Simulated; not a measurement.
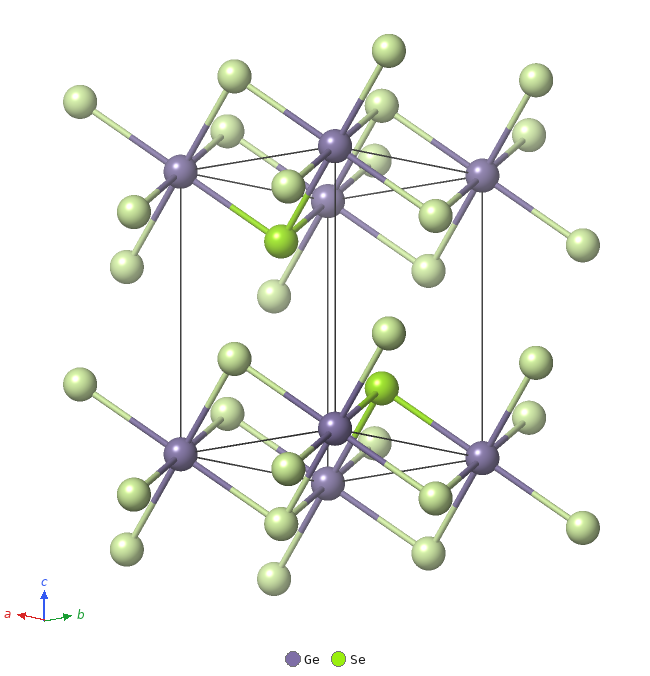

We look at a ball-and-stick model of the crystal from a general direction. The lines enclose the simulation cell; boundary atoms appear with their images. Atoms of adjacent cells appear where they bond to atoms in the box, in fainter colours.

The program read this input:
```yaml
crystal:
  lattice:
    - [3.5983186818, 0.0, 0.0]
    - [-1.7991593409, 3.1162353894, 0.0]
    - [0.0, 0.0, 6.1461565839]
  atoms:
    - { symbol: Ge, position: [0.0, 0.0, 0.0] }
    - { symbol: Se, position: [0.3333333333, 0.6666666667, 0.2423790625] }
    - { symbol: Se, position: [0.6666666667, 0.3333333333, 0.7576209375] }
kpoints:
  mp_grid: { grid: [6, 6, 4] }
hamiltonian:
  xc: r2scan
scf:
  occupations: { method: fermi_dirac, width: 0.02 }
  n_extra_bands: 4
output:
  forces: true
  stress: true
  eigenvalues: true
  write_density: true
  write_potential: true
  elf: true
  volumetric_format: npy
```
Run as:
```sh
dft run input.yaml --threads 4 --pin off --max-ram 3686MiB --backend cpu --events-out ev --progress --plain --runs-dir out
```

All computed values are from the program, DFT, r2SCAN, plane waves, PAW. Settings: cutoff 500 eV, k-points on a 6×6×4 grid, Fermi-Dirac smearing of 0.02 eV, no spin polarisation.

Does it come out as a metal, or with a gap?

A semiconductor at this level, with a gap of 0.13 eV, indirect; the smallest direct gap is 0.80 eV.

Under what pressure is the structure?

The computed pressure is 1.0 GPa (compressed: it would expand).

It goes back to a structure type filled with these elements by a generator (whether the compound takes this form wasn't checked). Earlier steps of the study, as a rule a relaxation of our own, may have changed the cell and positions, so they can lie some per cent off the listed ones. The program was used for an electronic-structure calculation on it.

The r2SCAN single point behind this (3 atoms in its input) took 4 s of wall time on 4 threads of Arm Neoverse N1, with a peak memory of 0.52 GiB. The host was shared, and the program was a development build.
